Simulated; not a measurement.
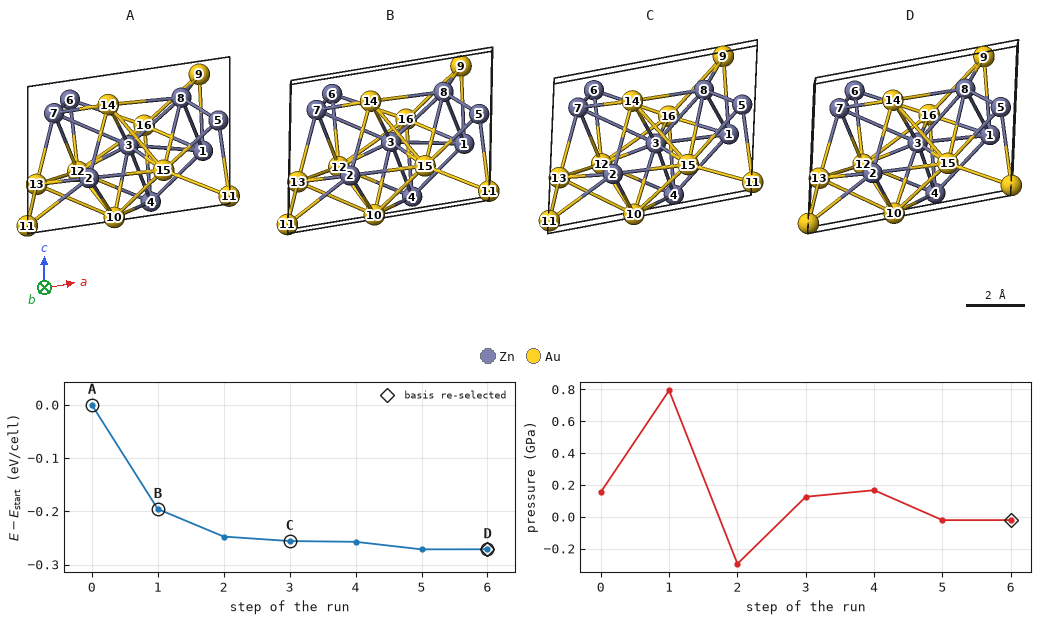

Frames of a relaxation of crystalline ZnAu (a generated structure, set up in P1) (coarse preliminary run), marked on the history of the run. The picture is a ball-and-stick view of the cell of the calculation (origin shifted), seen along the b axis.

Case: elements placed on the bcc lattice at random, relaxed further on a centred mesh.

All numbers below come from DFT PBE, scalar-relativistic, plane waves, PAW.

Input
```yaml
crystal:
  lattice:
    - [7.140366101, -0.2644241331, 0.4078632638]
    - [-0.2644241331, 7.2526968431, 0.6102695064]
    - [0.4078632638, 0.6102695064, 5.1911887778]
  atoms:
    - { symbol: Zn, position: [0.9578629067, 0.1092947015, 0.3444060737] }
    - { symbol: Zn, position: [0.3938224525, 0.5517049159, 0.2732946306] }
    - { symbol: Zn, position: [0.589847489, 0.9191701469, 0.4571092666] }
    - { symbol: Zn, position: [0.6995976694, 0.3206245331, 0.0508700092] }
    - { symbol: Zn, position: [0.0348260473, 0.4320764098, 0.5350773456] }
    - { symbol: Zn, position: [0.2990127792, 0.2148167082, 0.8261214381] }
    - { symbol: Zn, position: [0.2207208154, 0.8316240258, 0.7503090083] }
    - { symbol: Zn, position: [0.8511759692, 0.718788164, 0.7278325003] }
    - { symbol: Au, position: [0.9398465984, 0.0537391845, 0.8687658353] }
    - { symbol: Au, position: [0.5188539236, 0.9165076142, 0.9799344831] }
    - { symbol: Au, position: [0.0878232436, 0.4669658905, 0.0099632868] }
    - { symbol: Au, position: [0.3380525102, 0.1721259732, 0.3298480377] }
    - { symbol: Au, position: [0.1336588289, 0.8088708374, 0.2829777554] }
    - { symbol: Au, position: [0.4895144384, 0.569620054, 0.7535412139] }
    - { symbol: Au, position: [0.7633225445, 0.6445278863, 0.2518915688] }
    - { symbol: Au, position: [0.667360374, 0.2583473272, 0.5770122307] }
  symmetry: { detect: false }
basis:
  ecutwfc: 420
kpoints:
  mp_grid: { grid: [3, 3, 4] }
hamiltonian:
  xc: pbe
scf:
  occupations: { method: gaussian, width: 0.1 }
  lower_state_search: "off"
output:
  forces: true
  stress: true
  eigenvalues: true
relax:
  adjacent_minimum: "off"
  f_tol: 0.04
  max_steps: 25
  cell: { stress_tol: 0.3 }
```

Launched with:
```bash
dft run input.yaml --threads 4 --pin off --max-ram 9216MiB --backend cpu --events-out ev --progress --plain --runs-dir out
```

> Describe the path.

After 5 accepted moves (6 points after the start) the energy has fallen by 0.271 eV per cell of the calculation. Largest force component: 0.11 eV/Å at the start, 0.015 eV/Å at the end. Pressure: 0.16 GPa at the start and −0.02 GPa at the end. At 1 point the geometry stayed and the basis and grid were re-selected for the new cell (energy shift of 0.1 meV per cell of the calculation at most each time). The largest move relative to the cell is that of Zn3, 0.27 Å roughly along [1 1 −2]. By element the largest moves are Zn 0.27 Å, Au 0.18 Å. The volume changes by −0.3 %, with a 7.157 → 7.236 Å (+1.1 %), b 7.283 → 7.207 Å (−1.0 %), c 5.243 → 5.363 Å (+2.3 %), α 78.7° → 75.6°, β 82.5° → 78.0°, γ 93.9° → 92.4°. Among the contacts that change: Zn3–Au9 3.637 → 3.052 Å, Zn4–Zn5 3.304 → 2.916 Å, Au9–Au15 3.316 → 3.031 Å, Zn4–Au10 3.242 → 3.481 Å. The space group stays P1 (No. 1). Cost: 5.6 min on 4 threads of Arm Neoverse V1, with other jobs on the host, peak memory 1.4 GiB. Energy changes below include the shifts from bases selected anew. From step 0 to 1: Zn5 moves most (0.07 Å), volume −1.0 %, energy −0.196 eV per cell of the calculation. From step 1 to 3: Zn3 moves most (0.20 Å), volume +0.6 %, energy −60.1 meV per cell of the calculation. From step 3 to 6: Au11 moves most (0.11 Å), energy −15.5 meV per cell of the calculation.
